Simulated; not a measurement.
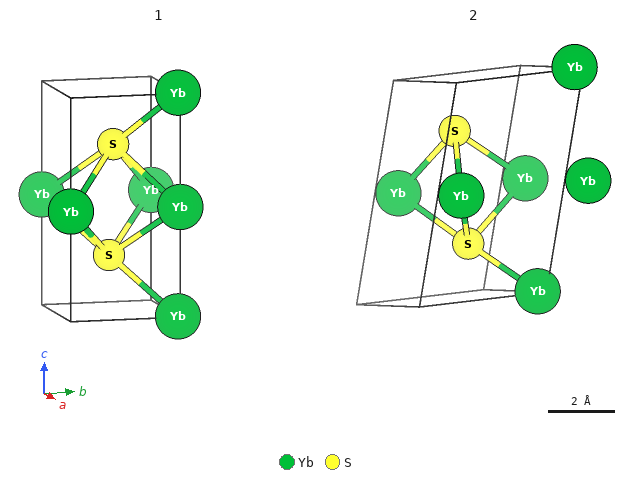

Two geometries of crystalline YbS (built on the CsCl type) (coarse preliminary run), drawn at one scale. One is the start of a relaxation, the other its converged end. Style: ball-and-stick. Shown: the cell of the calculation, slightly off an axis.

The calculation used an electronic-structure code, DFT PBE, scalar-relativistic, plane waves, PAW. (plane-wave cutoff 420 eV; k-point mesh 7 × 7 × 4; occupations gaussian; smearing width 0.05 eV; no spin polarisation; cell and atoms relaxed; force threshold 0.02 eV/Å; at most 80 steps)

Question: Which one is relaxed?

Answer: Structure 2 is the relaxed one. Case: atoms moved at random (sigma 0.05 Å), then relaxed. The atom that moves furthest relative to the cell is an S atom (0.92 Å along [−1 −1 0]). Largest moves by element: S 0.92 Å, Yb 0.82 Å. Cell: a = b 3.455 → 3.901 Å (+12.9 %), c 6.910 → 7.148 Å (+3.4 %), α 90.0° → 74.2°, β 90.0° → 74.2°, γ 90.0° → 60.0°. Volume +8.4 %. Near-neighbour distances that change, for instance: S–Yb 2.927 → 4.817 Å, S–Yb 2.976 → 4.851 Å, S–Yb 2.993 → 4.807 Å, S–Yb 3.030 → 4.780 Å. Bonds break, among them: S–Yb (2.93 → 4.82 Å), S–Yb (2.98 → 4.85 Å), S–Yb (2.99 → 4.81 Å), S–Yb (3.03 → 4.78 Å). Among the angles between lasting bonds that change: S–Yb–S 178.7° → 133.3°, Yb–S–Yb 177.0° → 133.5°, Yb–S–Yb 176.4° → 133.5°. The space group (tolerance 0.01 Å) goes from P1 (No. 1) to R3m (No. 160). Over 18 accepted moves (22 points after the start) the energy falls by 315 meV per atom. The largest force component goes from 0.34 to 0.0021 eV/Å. The pressure goes from 0.30 to 0.01 GPa. The line search rejected the trial steps at points 1, 14 of the run, counted from 0. The SCF was repeated twice at an unchanged geometry on a basis and grid sized afresh for the cell, which shifted the energy by 43.4 meV per atom at most. The run took 9.5 min on 2 threads of Arm Neoverse V1 (shared host), peak memory 0.55 GiB.

Limits of the set-up: 4f states are treated without a Hubbard U.
